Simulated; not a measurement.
## Run report: W, geometry relaxation

- system: W (Im-3m, 1 atom in the cell)
- method: DFT, PBE, PAW with the program's default frozen-core files, scalar-relativistic, no spin polarisation

The structure was built on a prototype by a generator; it need not be a known phase. Its volume is 0.88 times that of the source entry. It belongs to a series of runs on one base structure; here: bcc relaxed under pressure, PAW files. Figures and captions count atoms from 1; the log counts them from 0 in places.

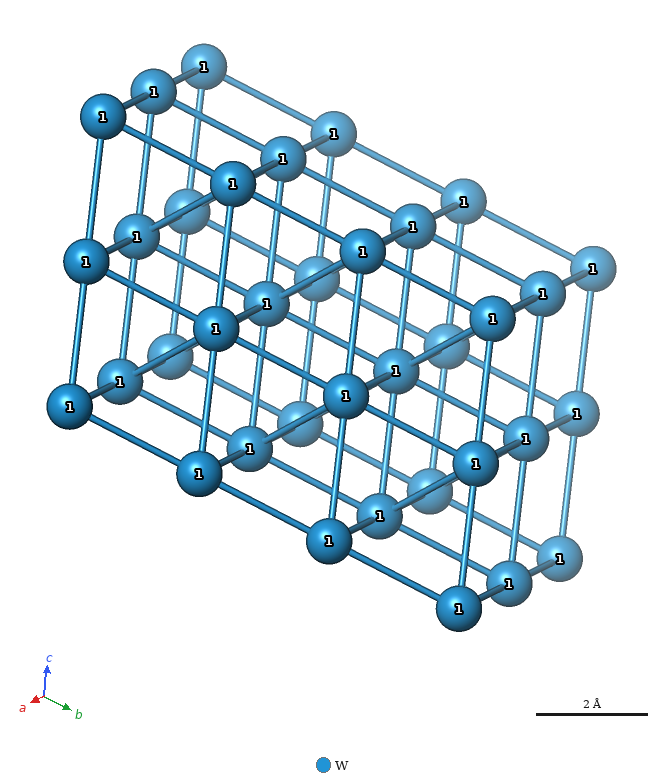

The starting structure (ball-and-stick view of the cell of the calculation, repeated 2 × 3 × 2, seen slightly off an axis; atoms are numbered from 1 in the order of the input). Near neighbours in the crystal (not all of them lie inside the picture): W has 8 W at 2.65 Å.

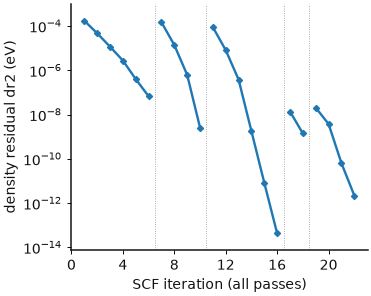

Convergence of the self-consistent field: density residual dr2 against the SCF iteration. The dotted lines part the SCF passes of the relaxation: geometry steps, rejected trials and re-solves on a re-selected basis. The 5 passes take 2 to 6 iterations each, 22 in all.

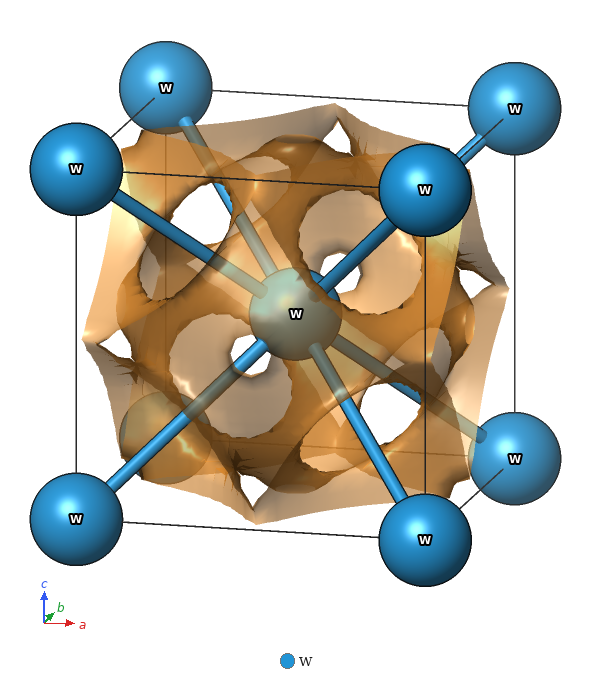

Isosurface of the electron localisation function at 0.4 (orange), seen slightly off an axis. Only the valence region is drawn (cores and ρ < 0.01 e/Å³ removed). Sticks mark near contacts. The outline is the cell set on symmetry axes. Profiles from the grid: W–W (2.64 Å): the ELF is about 0.35 at the midpoint, as expected for nearly free electrons, as in a simple metal. The fields are those of the smooth PAW valence density.

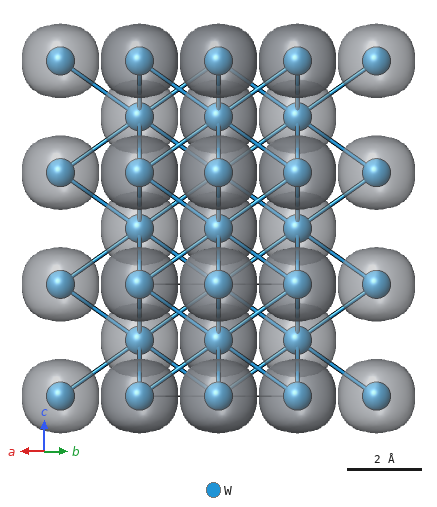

Isosurface of the valence charge density (pseudo) at 0.6 e/Å³ (grey), seen along [110]. Sticks mark near contacts. The outline is the cell set on symmetry axes. At this value the density breaks into separate islands; it holds about 75 % of the electrons treated as valence (semicore included). It is pinched off along the W–W (2.64 Å) contacts. On the grid the lowest density along these lines, outside the cores, is 0.48 e/Å³ (W–W, 2.64 Å).

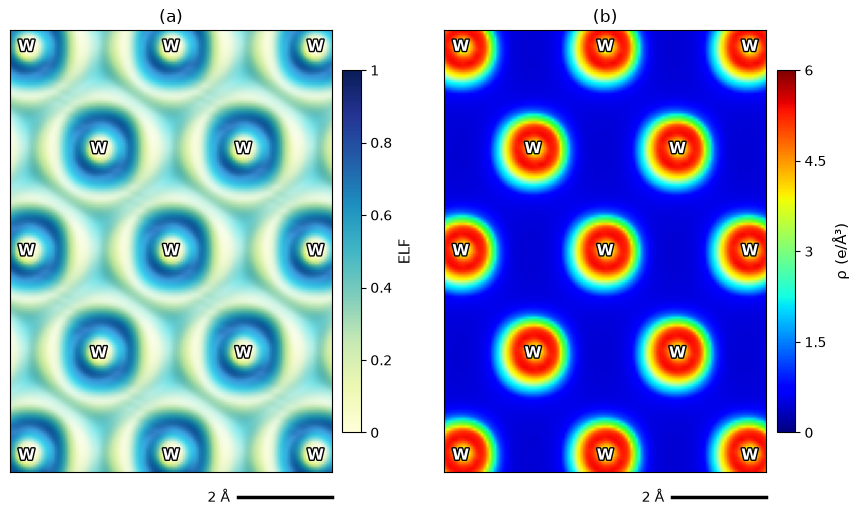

(a) electron localisation function; (b) valence charge density (pseudo) on the (011̄) plane of the conventional cell. Atoms in the plane: W. W–W (2.64 Å): ρ is about 0.48 e/Å³ halfway; the ELF is about 0.35 at the midpoint, as expected for metallic bonding. Away from the nuclei the density in this plane falls to 0.31 e/Å³ at its lowest. The strong features right at W lie inside the PAW spheres (semicore, d or f shells) and say nothing about bonding.

These pictures come from the run below.

### Input
```yaml
crystal:
  lattice:
    - [-1.5327113724, 1.5327113724, 1.5327113724]
    - [1.5327113724, -1.5327113724, 1.5327113724]
    - [1.5327113724, 1.5327113724, -1.5327113724]
  atoms:
    - { symbol: W, position: [0.0, 0.0, 0.0] }
kpoints:
  mp_grid: { grid: [18, 18, 18] }
scf:
  occupations: { method: fermi_dirac, width: 0.08 }
hamiltonian:
  xc: pbe
  pseudopotentials: { kind: paw }
output:
  forces: true
  stress: true
  eigenvalues: true
  write_density: true
  write_potential: true
  elf: true
  volumetric_format: npy
relax:
  f_tol: 0.005
  max_steps: 40
  cell: { p_target: 49.0, stress_tol: 0.03 }
```

Launched with:
```bash
dft run input.yaml --threads 1 --pin off --max-ram 3584MiB --backend cpu --events-out ev --progress --plain --runs-dir out
```

### Output
```
Engine: dft, x86_64-unknown-linux-gnu
Pseudopotentials: kind: paw
Pseudopotential: W, paw, valence charge 14, recommended cutoff 420 eV (normal), W.paw
Functional definition: PBE
  parameter kappa = 0.804
  parameter beta = 0.06672455060314922
  exchange = pbe_x(kappa = kappa, mu = beta*pi^2/3)
  correlation = pbe_c(beta = beta)
Crystal: 1 atoms, lattice volume = 14.403 Å³
Basis set: ecut = 420 eV, 321 PW (Γ), exchange–correlation on 36×36×36 points (8 copies of the dense FFT grid, shifted against one another)
Bands: 11, of which v1, the nominal top of the filled ones, is band 7 counted from 1 (6 counted from 0)
Symmetry: 48 space group operations
Space group: Im-3m (ITA 229), of the structure as read, at distance tolerance 2.4e-5 Å
k-points: 195 of 5832
Non-local potential: W, projectors of the file, l = 0: 3, l = 1: 2, l = 2: 2, l = 3: 1
PAW form: soft (Blöchl's): semilocal exchange-correlation on the pseudo side does not see the compensation charge
PAW one-centre angular grid: W, 590 points (default); XC on 64 Gauss nodes
Initial density: superposition of atomic densities (neutral atoms: chi_scale 0, normalization atom), corrected by the library's trained network
Initial wavefunctions: pseudopotential atomic-orbital guess
Functional: x = pbe(κ = 0.804, μ = 0.2195149727645171), c = pbe(β = 0.06672455060314922)
SCF iter   1: F=—  HF=-10384.609980 eV  |F-HF|=—  |Δ(HF+E_count)|=         —  Δρ=2.07e-3  dr2=1.75e-4  ethr=1.77e-3  ⟨swp⟩=5.0  Hψ=11266  notcnv=0
preconditioner: auto → none  [metal: Δε(μ)=0.020 eV  Ē_g=9.996 eV  σ=0.080 eV  W_gap=0.06  n_scr=0 (ndim 8)  ℏωp=24.0 eV  f_vac=0.000  D(μ)=0.61/eV (n_scr^D=0)]
SCF iter   2: F=—  HF=-10384.609759 eV  |F-HF|=—  |Δ(HF+E_count)|=   2.21e-4  Δρ=1.06e-3  dr2=4.70e-5  ethr=1.25e-6  ⟨swp⟩=2.7  Hψ=4977  notcnv=0
SCF iter   3: F=—  HF=-10384.609793 eV  |F-HF|=—  |Δ(HF+E_count)|=   3.40e-5  Δρ=3.10e-4  dr2=1.17e-5  ethr=3.36e-7  ⟨swp⟩=2.0  Hψ=3514  notcnv=0
SCF iter   4: F=—  HF=-10384.609788 eV  |F-HF|=—  |Δ(HF+E_count)|=   4.51e-6  Δρ=1.55e-4  dr2=2.77e-6  ethr=8.32e-8  ⟨swp⟩=2.0  Hψ=3165  notcnv=0
SCF iter   5: F=—  HF=-10384.609787 eV  |F-HF|=—  |Δ(HF+E_count)|=   1.15e-6  Δρ=5.80e-5  dr2=4.00e-7  ethr=1.98e-8  ⟨swp⟩=2.0  Hψ=3491  notcnv=0
SCF iter   6: F=-10384.609787 eV  HF=-10384.609787 eV  |F-HF|=5.49e-8  |Δ(HF+E_count)|=   1.51e-7  Δρ=2.37e-5  dr2=6.75e-8  ethr=7.14e-10  ⟨swp⟩=8.9  Hψ=13664  notcnv=0
SCF 1 converged in 6 iterations: F = -10384.609787 eV  dr2 = 6.75e-8
  greatest PAW one-centre occupation: 1.000 electrons in one spin orbital (limit 2), on the W atom at site 0 (counted from 0), in its partial waves of l = 0
relax step   1: F+E_penalty+E_count = -10384.60978703 eV  Δ(F+E_penalty+E_count) = +0.000e0 eV  max|allowed force component| = 0.000e0 eV/Å  Δτ_max = 0.0000 Å  P = +43.695 GPa  Ω = 14.403 Å³  (6 SCF iters, dr2 threshold 1.00e-7 eV, accepted)
Crystal: 1 atoms, lattice volume = 13.811 Å³
Basis set: ecut = 420 eV, 249 PW (Γ), exchange–correlation on 36×36×36 points (8 copies of the dense FFT grid, shifted against one another)
Initial density: handed on by an earlier stage of this run
Initial wavefunctions: those handed on with the density
iter 1 solved again at ethr=8.92e-7 eV; its pass at ethr=3.10e-3 eV (dr2=1.25e-4 eV) is discarded
SCF iter   1: F=—  HF=-10384.410624 eV  |F-HF|=—  |Δ(HF+E_count)|=         —  Δρ=1.64e-3  dr2=1.49e-4  ethr=8.92e-7  ⟨swp⟩=2.3  Hψ=16148  notcnv=0
preconditioner: auto → none  [metal: Δε(μ)=0.007 eV  Ē_g=10.422 eV  σ=0.080 eV  W_gap=0.02  n_scr=0 (ndim 8)  ℏωp=24.5 eV  f_vac=0.000  D(μ)=0.61/eV (n_scr^D=0)]
SCF iter   2: F=—  HF=-10384.410654 eV  |F-HF|=—  |Δ(HF+E_count)|=   2.94e-5  Δρ=7.16e-4  dr2=1.39e-5  ethr=8.92e-7  ⟨swp⟩=2.0  Hψ=3495  notcnv=0
SCF iter   3: F=—  HF=-10384.410684 eV  |F-HF|=—  |Δ(HF+E_count)|=   3.03e-5  Δρ=1.55e-4  dr2=6.24e-7  ethr=9.91e-8  ⟨swp⟩=2.5  Hψ=2850  notcnv=0
SCF iter   4: F=-10384.410685 eV  HF=-10384.410685 eV  |F-HF|=9.57e-10  |Δ(HF+E_count)|=   1.43e-6  Δρ=9.43e-6  dr2=2.59e-9  ethr=7.14e-10  ⟨swp⟩=9.2  Hψ=15000  notcnv=0
SCF 2 converged in 4 iterations: F = -10384.410685 eV  dr2 = 2.59e-9
  greatest PAW one-centre occupation: 0.999 electrons in one spin orbital (limit 2), on the W atom at site 0 (counted from 0), in its partial waves of l = 0
relax step   2: F+E_penalty+E_count = -10384.41068532 eV  Δ(F+E_penalty+E_count) = +1.991e-1 eV  max|allowed force component| = 0.000e0 eV/Å  Δτ_max = 0.0000 Å  P = +64.959 GPa  Ω = 13.811 Å³  energy of the carried Pulay correction = +3.650e-4 eV  (4 SCF iters, dr2 threshold 1.00e-7 eV, rejected (line search))
Crystal: 1 atoms, lattice volume = 14.250 Å³
iter 1 solved again at ethr=1.10e-6 eV; its pass at ethr=3.10e-3 eV (dr2=1.54e-4 eV) is discarded
SCF iter   1: F=—  HF=-10384.565887 eV  |F-HF|=—  |Δ(HF+E_count)|=         —  Δρ=1.22e-3  dr2=8.91e-5  ethr=1.10e-6  ⟨swp⟩=2.1  Hψ=15406  notcnv=0
preconditioner: auto → none  [metal: Δε(μ)=0.023 eV  Ē_g=10.108 eV  σ=0.080 eV  W_gap=0.07  n_scr=0 (ndim 8)  ℏωp=24.1 eV  f_vac=0.000  D(μ)=0.61/eV (n_scr^D=0)]
SCF iter   2: F=—  HF=-10384.565907 eV  |F-HF|=—  |Δ(HF+E_count)|=   2.03e-5  Δρ=5.36e-4  dr2=8.16e-6  ethr=6.37e-7  ⟨swp⟩=2.5  Hψ=3587  notcnv=0
SCF iter   3: F=—  HF=-10384.565922 eV  |F-HF|=—  |Δ(HF+E_count)|=   1.45e-5  Δρ=1.18e-4  dr2=3.82e-7  ethr=5.83e-8  ⟨swp⟩=2.5  Hψ=2828  notcnv=0
SCF iter   4: F=—  HF=-10384.565924 eV  |F-HF|=—  |Δ(HF+E_count)|=   2.25e-6  Δρ=7.46e-6  dr2=1.77e-9  ethr=2.73e-9  ⟨swp⟩=2.2  Hψ=3102  notcnv=0
SCF iter   5: F=—  HF=-10384.565924 eV  |F-HF|=—  |Δ(HF+E_count)|=  4.24e-10  Δρ=2.47e-7  dr2=8.18e-12  ethr=1.26e-11  ⟨swp⟩=2.3  Hψ=3303  notcnv=0
SCF iter   6: F=-10384.565924 eV  HF=-10384.565924 eV  |F-HF|=5.46e-12  |Δ(HF+E_count)|=  1.82e-12  Δρ=2.56e-8  dr2=4.28e-14  ethr=1.00e-12  ⟨swp⟩=5.4  Hψ=7738  notcnv=0
SCF 3 converged in 6 iterations: F = -10384.565924 eV  dr2 = 4.28e-14
relax step   3: F+E_penalty+E_count = -10384.56592404 eV  Δ(F+E_penalty+E_count) = +4.386e-2 eV  max|allowed force component| = 0.000e0 eV/Å  Δτ_max = 0.0000 Å  P = +48.798 GPa  Ω = 14.250 Å³  energy of the carried Pulay correction = +9.251e-5 eV  (6 SCF iters, accepted)
Crystal: 1 atoms, lattice volume = 14.244 Å³
iter 1 solved again at ethr=3.21e-10 eV; its pass at ethr=3.10e-3 eV (dr2=4.50e-8 eV) is discarded
SCF iter   1: F=—  HF=-10384.564106 eV  |F-HF|=—  |Δ(HF+E_count)|=         —  Δρ=1.59e-5  dr2=1.37e-8  ethr=3.21e-10  ⟨swp⟩=2.2  Hψ=14291  notcnv=0
preconditioner: auto → none  [metal: Δε(μ)=0.019 eV  Ē_g=10.110 eV  σ=0.080 eV  W_gap=0.06  n_scr=0 (ndim 8)  ℏωp=24.1 eV  f_vac=0.000  D(μ)=0.61/eV (n_scr^D=0)]
SCF iter   2: F=-10384.564110 eV  HF=-10384.564110 eV  |F-HF|=2.70e-9  |Δ(HF+E_count)|=   4.55e-6  Δρ=7.14e-6  dr2=1.40e-9  ethr=9.82e-11  ⟨swp⟩=7.0  Hψ=9900  notcnv=0
SCF 4 converged in 2 iterations: F = -10384.564110 eV  dr2 = 1.40e-9
relax step   4: F+E_penalty+E_count = -10384.56411010 eV  Δ(F+E_penalty+E_count) = +1.814e-3 eV  max|allowed force component| = 0.000e0 eV/Å  Δτ_max = 0.0000 Å  P = +49.003 GPa  Ω = 14.244 Å³  energy of the carried Pulay correction = +9.614e-5 eV  (2 SCF iters, dr2 threshold 1.00e-7 eV, accepted)
Initial wavefunctions: pseudopotential atomic-orbital guess (no wavefunctions were taken with the density)
iter 1 solved again at ethr=5.95e-8 eV; its pass at ethr=3.10e-3 eV (dr2=8.33e-6 eV) is discarded
SCF iter   1: F=—  HF=-10384.564012 eV  |F-HF|=—  |Δ(HF+E_count)|=         —  Δρ=3.04e-5  dr2=2.05e-8  ethr=5.95e-8  ⟨swp⟩=3.0  Hψ=17135  notcnv=0
SCF iter   2: F=—  HF=-10384.564016 eV  |F-HF|=—  |Δ(HF+E_count)|=   3.43e-6  Δρ=1.42e-5  dr2=3.76e-9  ethr=1.47e-10  ⟨swp⟩=2.1  Hψ=3437  notcnv=0
SCF iter   3: F=—  HF=-10384.564016 eV  |F-HF|=—  |Δ(HF+E_count)|=   3.34e-9  Δρ=1.54e-6  dr2=6.35e-11  ethr=2.69e-11  ⟨swp⟩=2.8  Hψ=3501  notcnv=0
SCF iter   4: F=-10384.564016 eV  HF=-10384.564016 eV  |F-HF|=7.28e-12  |Δ(HF+E_count)|=  8.00e-11  Δρ=2.54e-7  dr2=2.20e-12  ethr=1.00e-12  ⟨swp⟩=6.5  Hψ=9299  notcnv=0
SCF 5 converged in 4 iterations: F = -10384.564016 eV  dr2 = 2.20e-12
relax step   5: F+E_penalty+E_count = -10384.56401588 eV  Δ(F+E_penalty+E_count) = +9.422e-5 eV  max|allowed force component| = 0.000e0 eV/Å  Δτ_max = 0.0000 Å  P = +49.004 GPa  Ω = 14.244 Å³  stress off target by 4.03e-3 GPa  SCF on the basis re-selected at this cell (its energy is not comparable with the rows above)  (4 SCF iters)
basis re-selected at this cell: Δ(F+E_penalty+E_count) = +9.422e-5 eV, ΔP = +0.001 GPa vs the last step (what re-selecting the basis moved, of the pressure what is left beyond the Pulay correction that the steps carried, after the strain that the cell walked since its last selection, with what the two solves' SCF thresholds leave and, on support functions, any second-order correction that the steps lacked; it is no measure of the basis error at this ecutwfc). This SCF's stress stands 4.03e-3 GPa from its target on what of the cell is left free (relax.cell.stress_tol is 3.00e-2 GPa) and its largest allowed force component is 0.00e0 eV/Å (relax.f_tol is 5.00e-3 eV/Å): within both
SCF converged after 4 iterations
Free energy (F): -10384.564016 eV
Harris-Foulkes:  -10384.564016 eV  (|F-HF|=7.28e-12)
Internal energy: -10384.551787 eV  (E = F + TS)
E sigma→0 (E₀):  -10384.557901 eV
Entropy (-TS):   -0.012229 eV (-12.229 meV/atom)
Fermi energy:    25.495998 eV
--- Per-component energies (eV) ---
  E_band       = -42.527036
  E_kinetic    = 456.478185
  E_local      = -524.013027  (includes V_loc(G=0)·N_el)
  E_nonlocal   = 1.051651
  E_hartree    = 195.609342
  E_xc         = -269.118517
  E_vxc        = -241.675302  (∫ρ·V_xc dr)
  E_paw        = -8563.057561  (= ΣΔE_a)
  E_vpaw       = -125.587180  (= ΣTr[D̂ρ^β])
  E_aug_tail   = -0.000054  (compensation charges beyond the density's cutoff)
  E_ewald      = -1681.501806
  E_smearing   = -0.012229  (= −TS)
  E_closure    = 0.000000  (closes the sum)
  Σ components = -10384.564016   (vs F -10384.564016, Δ=0.00e0)
--- Forces (eV/Å), atoms counted from 1 ---
  atom   1  W      0.00000000    -0.00000000     0.00000000
  max |Σ_I F_I| component: 5.26e-31 eV/Å
--- Stress (GPa, compression-positive) ---
       49.004033      -0.000000       0.000000
       -0.000000      49.004033       0.000000
       -0.000000      -0.000000      49.004033
  P = ⅓ Tr σ = 49.0040 GPa (490.040 kbar)
--- Band table (eV; the first three rows and the last of 195) ---
  k-point 0: bands = ["-48.5076", "-11.9088", "-11.9088", "-11.9088", "15.2844", "24.0452", "24.0452", "24.0452", "27.9835", "27.9835", "40.2344"]
  k-point 1: bands = ["-48.5012", "-11.9697", "-11.9271", "-11.9091", "15.4565", "23.9376", "24.0221", "24.2129", "27.8013", "27.9833", "40.3884"]
  k-point 2: bands = ["-48.4827", "-12.1428", "-11.9797", "-11.9105", "15.9493", "23.6416", "23.9207", "24.7101", "27.4217", "27.9922", "40.7852"]
  k-point 194: bands = ["-48.1356", "-13.1648", "-13.1648", "-13.1648", "18.7251", "18.7251", "31.4602", "31.4602", "31.4602", "34.6724", "34.6724"]
--- Relaxed structure (4 steps of the walk, 3 accepted, 1 SCFs on fresh bases) ---
  F+E_penalty+E_count = -10384.56401588 eV   max|allowed force component| = 0.000e0 eV/Å   (the final SCF, on the basis selected at the relaxed cell)
  cell:  # Å, volume = 14.2443 Å³
    - [-1.5270753166871045, 1.5270753166871045, 1.5270753166871045]
    - [1.5270753166871045, -1.5270753166871045, 1.5270753166871045]
    - [1.5270753166871045, 1.5270753166871045, -1.5270753166871045]
  atoms:
    - { symbol: W, position: [0.0, 0.0, 0.0] }
```

### File v_z.tsv
```
# z_ang	v_es[eV]	v_tot[eV]
# format = dft-planar-average/11
# xc	pbe
# density_cutoff_ev	1680
# datasets	W=:simpson_from_first_knot:soft
# lattice	-1.527075317	1.527075317	1.527075317
# lattice	1.527075317	-1.527075317	1.527075317
# lattice	1.527075317	1.527075317	-1.527075317
# sites	1
# site	74	0.000000000	0.000000000	0.000000000
0.000000	1.509668e0	-1.563947e1
0.146943	2.038755e0	-1.495794e1
0.293886	3.582139e0	-1.295490e1
0.440829	6.011237e0	-9.782296e0
0.587772	9.107391e0	-5.735859e0
0.734714	1.255790e1	-1.270544e0
0.881657	1.594815e1	3.018898e0
1.028600	1.879027e1	6.514680e0
1.175543	2.062201e1	8.714596e0
1.322486	2.122837e1	9.433856e0
1.469429	2.062201e1	8.714596e0
1.616372	1.879027e1	6.514680e0
1.763315	1.594815e1	3.018898e0
1.910258	1.255790e1	-1.270544e0
2.057200	9.107391e0	-5.735859e0
2.204143	6.011237e0	-9.782296e0
2.351086	3.582139e0	-1.295490e1
2.498029	2.038755e0	-1.495794e1
```

### Trajectory as extended XYZ (Å, eV, eV/Å), 5 frames, from step=1 to step=5
```
1
Lattice="-1.5327 1.5327 1.5327 1.5327 -1.5327 1.5327 1.5327 1.5327 -1.5327" Properties=species:S:1:pos:R:3:forces:R:3 step=1 energy=-10384.60979 pressure_GPa=43.69
W     0.0000    0.0000    0.0000    0.0000   0.0000   0.0000
1
Lattice="-1.5114 1.5114 1.5114 1.5114 -1.5114 1.5114 1.5114 1.5114 -1.5114" Properties=species:S:1:pos:R:3:forces:R:3 step=2 energy=-10384.41069 pressure_GPa=64.96 accepted=F
W     0.0000    0.0000    0.0000    0.0000   0.0000   0.0000
1
Lattice="-1.5273 1.5273 1.5273 1.5273 -1.5273 1.5273 1.5273 1.5273 -1.5273" Properties=species:S:1:pos:R:3:forces:R:3 step=3 energy=-10384.56592 pressure_GPa=48.80
W     0.0000    0.0000    0.0000    0.0000   0.0000   0.0000
1
Lattice="-1.5271 1.5271 1.5271 1.5271 -1.5271 1.5271 1.5271 1.5271 -1.5271" Properties=species:S:1:pos:R:3:forces:R:3 step=4 energy=-10384.56411 pressure_GPa=49.00
W     0.0000    0.0000    0.0000    0.0000   0.0000   0.0000
1
Lattice="-1.5271 1.5271 1.5271 1.5271 -1.5271 1.5271 1.5271 1.5271 -1.5271" Properties=species:S:1:pos:R:3:forces:R:3 step=5 energy=-10384.56402 pressure_GPa=49.00
W     0.0000    0.0000    0.0000    0.0000   0.0000   0.0000
```

### Results in brief

- outcome: converged
- space group (tolerance 0.01 Å): Im-3m (229)
- electrons treated: 14
- free energy: −10384.5640 eV
- Fermi energy: 25.496 eV
- pressure: 49.00 GPa
- final volume: 14.24 Å³
- largest force (length of the vector) at the end: under 0.001 eV/Å
- final cell: a = 2.645 Å, b = 2.645 Å, c = 2.645 Å, α = 109.47°, β = 109.47°, γ = 109.47°
- hardware: 1 thread of Intel Xeon (Granite Rapids), 64 GiB of memory available, shared host
- wall time: 5.5 s
- peak memory: 0.37 GiB

Spin–orbit coupling is left out, which matters for W. The cell was relaxed to the target pressure of the input; what is minimised is then the enthalpy E + pV.
